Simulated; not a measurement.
Run report: HfN, band-structure calculation

The run: band-structure calculation of HfN (2 atoms in the cell). Method and program: DFT, PBE, PAW with the program's default frozen-core files, scalar-relativistic, no spin polarisation.

It belongs to a series of runs on one base structure; here: volume scaled by 0.55, PAW files. Figures and captions count atoms from 1; the log counts them from 0 in places.

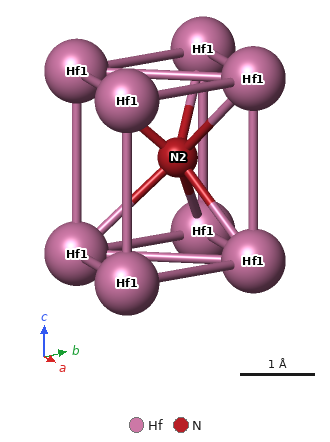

Figure 1. The structure (ball-and-stick view of the cell of the calculation, seen slightly off an axis; atoms are numbered from 1 in the order of the input). Near neighbours in the crystal (not all of them lie inside the picture): Hf has 8 Hf at 2.47 to 2.52 Å and 6 N at 1.90 Å; N has 6 Hf at 1.90 Å.

## Input
```yaml
crystal:
  lattice:
    - [2.4741260101, 0.0, 0.0]
    - [-1.2370630051, 2.1426559769, 0.0]
    - [0.0, 0.0, 2.5156553628]
  atoms:
    - { symbol: Hf, position: [0.0, 0.0, 0.0] }
    - { symbol: "N", position: [0.3333333333, 0.6666666667, 0.5] }
kpoints:
  mp_grid: { grid: [16, 16, 14] }
  band_path:
    path:
      - [0.0, 0.0, 0.0]
      - [0.5, 0.0, 0.0]
      - [0.3333333333, 0.3333333333, 0.0]
      - [0.0, 0.0, 0.0]
      - [0.0, 0.0, 0.5]
      - [0.5, 0.0, 0.5]
      - [0.3333333333, 0.3333333333, 0.5]
      - [0.0, 0.0, 0.5]
      - [0.5, 0.0, 0.5]
    npoints: 8
scf:
  occupations: { method: fermi_dirac, width: 0.1 }
hamiltonian:
  xc: pbe
  pseudopotentials: { kind: paw }
output:
  forces: true
  stress: true
  eigenvalues: true
  populations: true
  dos: { projected: true, de: 0.2, e_range: [-14, 8] }
  write_density: true
  write_potential: true
  elf: true
  volumetric_format: npy
```

Hardware: 1 thread of Intel Xeon (Sapphire Rapids), 64 GiB of memory available, shared host.

Run as:
```bash
dft run input.yaml --threads 1 --pin off --max-ram 2048MiB --backend cpu --events-out ev --progress --plain --runs-dir out
```

## Log
```
Engine: dft, x86_64-unknown-linux-gnu
Pseudopotentials: kind: paw
Pseudopotential: Hf, paw, valence charge 26, recommended cutoff 420 eV (normal), Hf.paw
Pseudopotential: N, paw, valence charge 5, recommended cutoff 420 eV (normal), N.paw
Functional definition: PBE
  parameter kappa = 0.804
  parameter beta = 0.06672455060314922
  exchange = pbe_x(kappa = kappa, mu = beta*pi^2/3)
  correlation = pbe_c(beta = beta)
Crystal: 2 atoms, lattice volume = 13.336 Å³
Basis set: ecut = 420 eV, 255 PW (Γ), exchange–correlation on 36×36×36 points (8 copies of the dense FFT grid, shifted against one another)
Bands: 20, of which v1, the nominal top of the filled ones, is band 16 counted from 1 (15 counted from 0)
Symmetry: 12 space group operations
Space group: P-6m2 (ITA 187), of the structure as read, at distance tolerance 2.4e-5 Å
k-points: 240 of 3584 (time reversal used)
Non-local potential: Hf, projectors of the file, l = 0: 3, l = 1: 2, l = 2: 2, l = 3: 3
Non-local potential: N, projectors of the file, l = 0: 2, l = 1: 2, l = 2: 1
PAW form: soft (Blöchl's): semilocal exchange-correlation on the pseudo side does not see the compensation charge
PAW one-centre angular grid: Hf, 590 points (default); XC on 64 Gauss nodes
PAW one-centre angular grid: N, 110 points (default); XC on 64 Gauss nodes
Initial density: superposition of atomic densities (neutral atoms: chi_scale 0, normalization atom), corrected by the library's trained network
Initial wavefunctions: pseudopotential atomic-orbital guess
Functional: x = pbe(κ = 0.804, μ = 0.2195149727645171), c = pbe(β = 0.06672455060314922)
SCF iter   1: F=—  HF=-16098.419376 eV  |F-HF|=—  |Δ(HF+E_count)|=         —  Δρ=3.55e-2  dr2=7.09e-2  ethr=1.77e-3  ⟨swp⟩=5.3  Hψ=23601  notcnv=0
preconditioner: auto → none  [metal: Δε(μ)=0.005 eV  Ē_g=22.608 eV  σ=0.100 eV  W_gap=0.01  n_scr=8 (ndim 8)  ℏωp=54.8 eV  f_vac=0.000  D(μ)=0.53/eV (n_scr^D=2)  sad-step TF]
SCF iter   2: F=—  HF=-16098.427972 eV  |F-HF|=—  |Δ(HF+E_count)|=   8.60e-3  Δρ=2.10e-2  dr2=2.93e-2  ethr=2.29e-4  ⟨swp⟩=1.7  Hψ=7630  notcnv=0
SCF iter   3: F=—  HF=-16098.438754 eV  |F-HF|=—  |Δ(HF+E_count)|=   1.08e-2  Δρ=6.33e-3  dr2=3.03e-3  ethr=9.45e-5  ⟨swp⟩=2.1  Hψ=9593  notcnv=0
SCF iter   4: F=—  HF=-16098.435685 eV  |F-HF|=—  |Δ(HF+E_count)|=   3.07e-3  Δρ=1.12e-3  dr2=6.93e-5  ethr=9.78e-6  ⟨swp⟩=2.1  Hψ=9614  notcnv=0  defer=11
SCF iter   5: F=—  HF=-16098.435708 eV  |F-HF|=—  |Δ(HF+E_count)|=   2.31e-5  Δρ=2.55e-4  dr2=3.86e-6  ethr=2.23e-7  ⟨swp⟩=2.3  Hψ=9135  notcnv=0  defer=11
SCF iter   6: F=—  HF=-16098.435727 eV  |F-HF|=—  |Δ(HF+E_count)|=   1.85e-5  Δρ=4.70e-5  dr2=8.77e-8  ethr=3.23e-10  ⟨swp⟩=10.4  Hψ=46321  notcnv=0
SCF iter   7: F=-16098.435727 eV  HF=-16098.435727 eV  |F-HF|=3.64e-12  |Δ(HF+E_count)|=   2.73e-8  Δρ=5.52e-6  dr2=1.37e-9  ethr=2.83e-10  ⟨swp⟩=9.8  Hψ=35615  notcnv=0
SCF 1 converged in 7 iterations: F = -16098.435727 eV  dr2 = 1.37e-9
  greatest PAW one-centre occupation: 0.998 electrons in one spin orbital (limit 2), on the Hf atom at site 0 (counted from 0), in its partial waves of l = 0
```

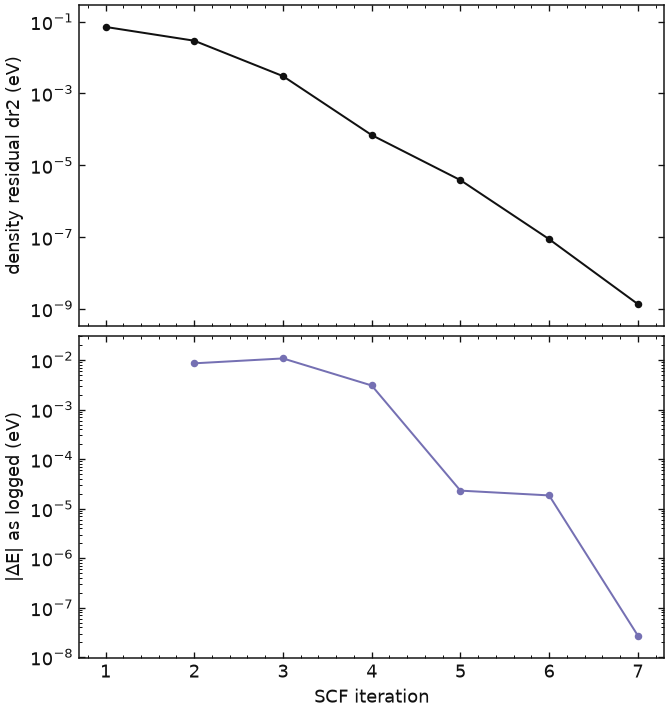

Figure 2. Convergence of the self-consistent field: density residual dr2 and size of the energy change against the SCF iteration. The residual falls at every step.

```
NSCF: frozen V_eff on 65 k-points
SCF converged after 7 iterations
Free energy (F): -16098.435727 eV
Harris-Foulkes:  -16098.435727 eV  (|F-HF|=3.64e-12)
Internal energy: -16098.417707 eV  (E = F + TS)
E sigma→0 (E₀):  -16098.426717 eV
Entropy (-TS):   -0.018020 eV (-9.010 meV/atom)
Fermi energy:    39.942185 eV
--- Per-component energies (eV) ---
  E_band       = 713.495391
  E_kinetic    = 624.149640
  E_local      = -3157.078736  (includes V_loc(G=0)·N_el)
  E_nonlocal   = -1186.684513
  E_hartree    = 1717.082590
  E_xc         = -380.076464
  E_vxc        = -369.109943  (∫ρ·V_xc dr)
  E_paw        = -7072.645481  (= ΣΔE_a)
  E_vpaw       = 1368.052297  (= ΣTr[D̂ρ^β])
  E_aug_tail   = 0.000109  (compensation charges beyond the density's cutoff)
  E_ewald      = -6643.164853
  E_smearing   = -0.018020  (= −TS)
  E_closure    = 0.000000  (closes the sum)
  Σ components = -16098.435727   (vs F -16098.435727, Δ=0.00e0)
--- Forces (eV/Å), atoms counted from 1 ---
  atom   1  Hf     0.00000000    -0.00000000    -0.00000000
  atom   2  N      0.00000000    -0.00000000     0.00000000
  max |Σ_I F_I| component: 2.96e-16 eV/Å
--- Stress (GPa, compression-positive) ---
      459.584030      -0.000000       0.000000
        0.000000     459.584030      -0.000000
        0.000000      -0.000000     459.598009
  P = ⅓ Tr σ = 459.5887 GPa (4595.887 kbar)
--- Band table (eV; the first three rows and the last of 240) ---
  k-point 0: bands = ["-21.8548", "10.3210", "11.5920", "11.5920", "20.4058", "28.9019", "29.4135", "29.4135", "29.4217", "29.4462", "29.4462", "29.6691", "34.6388", "34.7022", "34.7022", "38.8038", "47.4824", "47.8013", "47.8013", "50.0940"]
  k-point 1: bands = ["-21.8352", "9.9923", "11.6130", "11.6130", "20.7844", "28.9046", "29.3718", "29.3718", "29.3940", "29.4770", "29.4770", "29.6692", "34.6670", "34.7889", "34.7889", "38.8515", "46.8977", "46.8977", "47.5914", "50.5846"]
  k-point 2: bands = ["-21.7799", "9.1719", "11.6722", "11.6722", "21.7535", "28.9087", "29.3005", "29.3005", "29.3276", "29.5206", "29.5206", "29.6695", "34.5669", "35.0334", "35.0334", "39.1944", "45.3465", "45.3465", "47.9198", "50.8325"]
  k-point 239: bands = ["-20.4894", "7.6298", "8.1652", "8.5441", "21.5852", "27.8728", "29.1332", "29.4982", "29.5101", "29.5711", "29.5744", "29.5928", "29.8565", "34.5067", "38.5907", "42.4673", "51.9137", "52.4298", "53.9838", "54.0522"]
--- Löwdin populations: 2 sites ---
  site symbol       q [e]
     0     Hf     25.6325
     1      N      5.3134
  spilling = 0.001743 (of n_electrons = 31.000000)
```

## File dos.tsv
```
# E-E_F[eV]	g_bin_mean(E)[states/eV]	N(E)
# format = dft-dos/2
# fermi_ev = 39.942185
# fermi_mp_grid = 16 16 14
# fermi_mp_shift = 0 0 0
# tetrahedron_fermi_ev = 39.945776
# g_bin_mean(E): the states in a bin one row spacing wide, centred on E, divided by that spacing. States that the method places at a single energy (under output.dos.method: tetrahedron, those of a tetrahedron whose four corners have one energy) are counted whole in the row whose bin holds that energy (on the edge of two bins, in the lower row). The sum of g_bin_mean over a run of rows, times the row spacing, is the number of states from half a spacing under the first of them to half a spacing over the last (a plain sum, not the trapezoid rule).
-14.000000	1.098909e-1	9.952642e0
-13.800000	7.619310e-2	9.971549e0
-13.600000	4.354465e-2	9.983218e0
-13.400000	2.797846e-2	9.989903e0
-13.200000	2.050915e-2	9.994714e0
-13.000000	1.231918e-2	9.998029e0
-12.800000	4.501523e-3	9.999702e0
-12.600000	2.082913e-4	1.000000e1
-12.400000	0.000000e0	1.000000e1
-12.200000	0.000000e0	1.000000e1
-12.000000	2.677645e-2	1.000117e1
-11.800000	7.881979e-2	1.001203e1
-11.600000	1.542644e-1	1.003310e1
-11.400000	4.496065e-1	1.008451e1
-11.200000	1.952718e0	1.025055e1
-11.000000	7.743394e0	1.119442e1
-10.800000	1.211347e1	1.320940e1
-10.600000	1.626108e1	1.590409e1
-10.400000	2.318142e1	2.017362e1
-10.200000	7.995445e0	2.366539e1
-10.000000	1.476248e-1	2.400649e1
-9.800000	2.377118e-1	2.404352e1
-9.600000	3.208806e-1	2.409814e1
-9.400000	4.217840e-1	2.417196e1
-9.200000	5.604307e-1	2.426978e1
-9.000000	6.428024e-1	2.439205e1
-8.800000	7.106677e-1	2.452885e1
-8.600000	7.410275e-1	2.467164e1
-8.400000	9.267606e-1	2.483210e1
-8.200000	1.180787e0	2.506509e1
-8.000000	8.252514e-1	2.525466e1
-7.800000	7.976131e-1	2.541445e1
-7.600000	7.361360e-1	2.557127e1
-7.400000	6.561512e-1	2.570751e1
-7.200000	5.164218e-1	2.582772e1
-7.000000	4.792795e-1	2.592298e1
-6.800000	5.766186e-1	2.602461e1
-6.600000	1.136517e0	2.616920e1
-6.400000	1.394381e0	2.646646e1
-6.200000	1.147287e0	2.671135e1
-6.000000	9.930513e-1	2.692602e1
-5.800000	8.749399e-1	2.711109e1
-5.600000	7.617823e-1	2.727504e1
-5.400000	6.721188e-1	2.741826e1
-5.200000	6.541190e-1	2.754599e1
-5.000000	7.740244e-1	2.769093e1
-4.800000	7.122845e-1	2.784063e1
-4.600000	6.953462e-1	2.797947e1
-4.400000	9.736651e-1	2.813585e1
-4.200000	1.393527e0	2.837582e1
-4.000000	1.711165e0	2.869135e1
-3.800000	1.358146e0	2.901151e1
-3.600000	1.107474e0	2.925659e1
-3.400000	8.850454e-1	2.945046e1
-3.200000	7.916408e-1	2.961686e1
-3.000000	6.090434e-1	2.976244e1
-2.800000	3.833300e-1	2.985807e1
-2.600000	2.819123e-1	2.992346e1
-2.400000	2.498557e-1	2.997310e1
-2.200000	3.163686e-1	3.002830e1
-2.000000	4.518767e-1	3.010351e1
-1.800000	4.860998e-1	3.020214e1
-1.600000	4.318996e-1	3.029528e1
-1.400000	3.561969e-1	3.037338e1
-1.200000	3.226808e-1	3.044031e1
-1.000000	3.167692e-1	3.050357e1
-0.800000	3.305591e-1	3.056804e1
-0.600000	4.010712e-1	3.063855e1
-0.400000	5.769251e-1	3.073575e1
-0.200000	7.205763e-1	3.087794e1
0.000000	5.438240e-1	3.099807e1
0.200000	4.729304e-1	3.109883e1
0.400000	4.320739e-1	3.118847e1
0.600000	4.130346e-1	3.127282e1
0.800000	3.934974e-1	3.135354e1
1.000000	3.745193e-1	3.143032e1
1.200000	3.507433e-1	3.150297e1
1.400000	3.375353e-1	3.157132e1
1.600000	3.221446e-1	3.163738e1
1.800000	3.103267e-1	3.170070e1
2.000000	2.967272e-1	3.176144e1
2.200000	3.031786e-1	3.182043e1
2.400000	3.023076e-1	3.188192e1
2.600000	2.336351e-1	3.193749e1
2.800000	1.886094e-1	3.197803e1
3.000000	1.782215e-1	3.201439e1
3.200000	1.745559e-1	3.204943e1
3.400000	1.926299e-1	3.208510e1
3.600000	2.941380e-1	3.213277e1
3.800000	3.573342e-1	3.219824e1
4.000000	4.134949e-1	3.227661e1
4.200000	4.200674e-1	3.236041e1
4.400000	4.307891e-1	3.244517e1
4.600000	4.508922e-1	3.253291e1
4.800000	4.861553e-1	3.262645e1
5.000000	5.402344e-1	3.272773e1
5.200000	5.906358e-1	3.284327e1
5.400000	5.477057e-1	3.295823e1
5.600000	5.250525e-1	3.306438e1
5.800000	5.197748e-1	3.316882e1
6.000000	5.165622e-1	3.327238e1
6.200000	5.215736e-1	3.337586e1
6.400000	5.358200e-1	3.348146e1
6.600000	5.565960e-1	3.359043e1
6.800000	5.988612e-1	3.370479e1
7.000000	7.187335e-1	3.383399e1
7.200000	8.766457e-1	3.399697e1
7.400000	8.381731e-1	3.417249e1
7.600000	7.762394e-1	3.433221e1
7.800000	7.258921e-1	3.448231e1
8.000000	6.706748e-1	3.462173e1
```

## File populations.tsv
```
# site	symbol	l	j	q
# orbitals = lowdin
# n_electrons = 31.000000
# spilling = 0.001743
0	Hf	0_5S	-	1.859176
0	Hf	0_6S	-	0.415635
0	Hf	1_5P	-	5.880153
0	Hf	2_5D	-	3.534043
0	Hf	3_4F	-	13.943511
1	N	0_2S	-	1.226376
1	N	1_2P	-	4.087059
```

## File rho_z.tsv
```
# z_ang	rho[e/angstrom^3]
# format = dft-planar-average/11
# lattice	2.474126010	0.000000000	0.000000000
# lattice	-1.237063005	2.142655977	0.000000000
# lattice	0.000000000	0.000000000	2.515655363
# sites	2
# site	72	0.000000000	-0.000000000	0.000000000
# site	7	-0.000000000	1.428437318	1.257827681
0.000000	5.199860e0
0.139759	4.810399e0
0.279517	3.829095e0
0.419276	2.684503e0
0.559035	1.768179e0
0.698793	1.249518e0
0.838552	1.082758e0
0.978310	1.110577e0
1.118069	1.180450e0
1.257828	1.210833e0
1.397586	1.180450e0
1.537345	1.110577e0
1.677104	1.082758e0
1.816862	1.249518e0
1.956621	1.768179e0
2.096379	2.684503e0
2.236138	3.829095e0
2.375897	4.810399e0
```

## File v_z.tsv
```
# z_ang	v_es[eV]	v_tot[eV]
# format = dft-planar-average/11
# xc	pbe
# density_cutoff_ev	1680
# datasets	Hf=:simpson_from_first_knot:soft	N=:simpson_from_first_knot:soft
# lattice	2.474126010	0.000000000	0.000000000
# lattice	-1.237063005	2.142655977	0.000000000
# lattice	0.000000000	0.000000000	2.515655363
# sites	2
# site	72	0.000000000	-0.000000000	0.000000000
# site	7	-0.000000000	1.428437318	1.257827681
0.000000	1.706714e1	-2.142168e0
0.139759	1.738578e1	-1.449892e0
0.279517	1.839535e1	5.347653e-1
0.419276	2.030139e1	3.630853e0
0.559035	2.276536e1	7.035554e0
0.698793	2.465367e1	9.448854e0
0.838552	2.540468e1	1.041027e1
0.978310	2.509319e1	1.007799e1
1.118069	2.436809e1	9.217378e0
1.257828	2.404001e1	8.812118e0
1.397586	2.436809e1	9.217378e0
1.537345	2.509319e1	1.007799e1
1.677104	2.540468e1	1.041027e1
1.816862	2.465367e1	9.448854e0
1.956621	2.276536e1	7.035554e0
2.096379	2.030139e1	3.630853e0
2.236138	1.839535e1	5.347653e-1
2.375897	1.738578e1	-1.449892e0
```

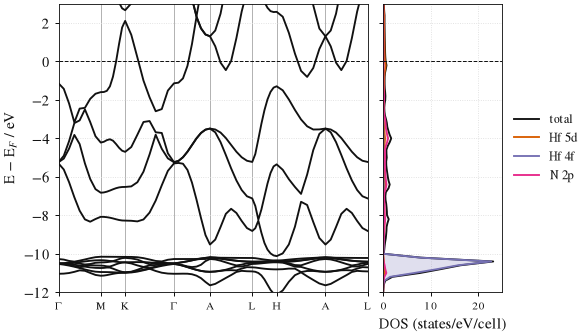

Figure 3. Band structure along Γ–M–K–Γ–A–L–H–A–L and density of states (projected on Löwdin-orthogonalised atomic shells), with energies from the Fermi level. Bands cross the Fermi level: a metal at this level of theory.

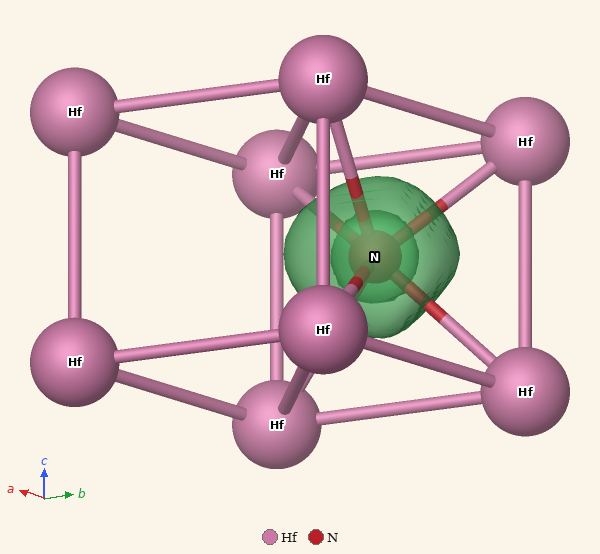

Figure 4. Isosurface of the electron localisation function at 0.65 (green), seen at an oblique angle. Core shells and regions of very low density are left out. Sticks mark near contacts. The outline is the cell set on symmetry axes. Values along some short contacts: Hf–N (1.90 Å): the ELF peaks at about 0.75 in the valence shell of N, 0.6 Å from its nucleus, and drops to about 0.25 between the two atoms; a polar contact without a shared pair, in a metal. Hf–Hf (2.47 Å): the ELF is about 0.15 at the midpoint; no localised pair between them. The fields are those of the smooth PAW valence density.

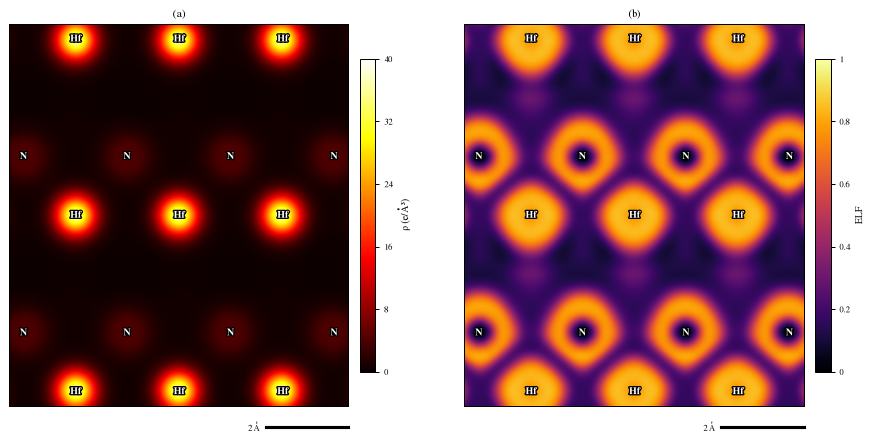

Figure 5. (a) valence electron density; (b) electron localisation function on the (110) plane of the conventional cell. Hf–N (1.90 Å): ρ at the midpoint is about 1.3 e/Å³, with its minimum of 1.2 e/Å³ about 1.0 Å from Hf; the ELF peaks at about 0.75 in the valence shell of N, 0.6 Å from its nucleus, and drops to about 0.25 between the two atoms (no shared pair; the contact is polar). Hf–Hf (2.52 Å): ρ at the midpoint is about 0.52 e/Å³; the ELF is about 0.15 at the midpoint (no shared electron pair). Away from the nuclei the density in this plane falls to 0.23 e/Å³ at its lowest. The strong features right at Hf lie inside the PAW spheres (semicore, d or f shells) and say nothing about bonding.

## Results in brief

- outcome: converged
- space group (tolerance 0.01 Å): P-6m2 (187)
- electrons treated: 31
- free energy: −16098.4357 eV
- Fermi energy: 39.942 eV
- pressure: 459.59 GPa
- electronic character: metal
- largest force (length of the vector): under 0.001 eV/Å
- wall time: 8.2 s
- peak memory: 0.44 GiB

Spin–orbit coupling is left out, which matters for Hf. The cell holds an odd number of electrons but the run has no spin polarisation. The cell is under a pressure of 460 GPa at this level, so it is not at its volume of zero pressure.
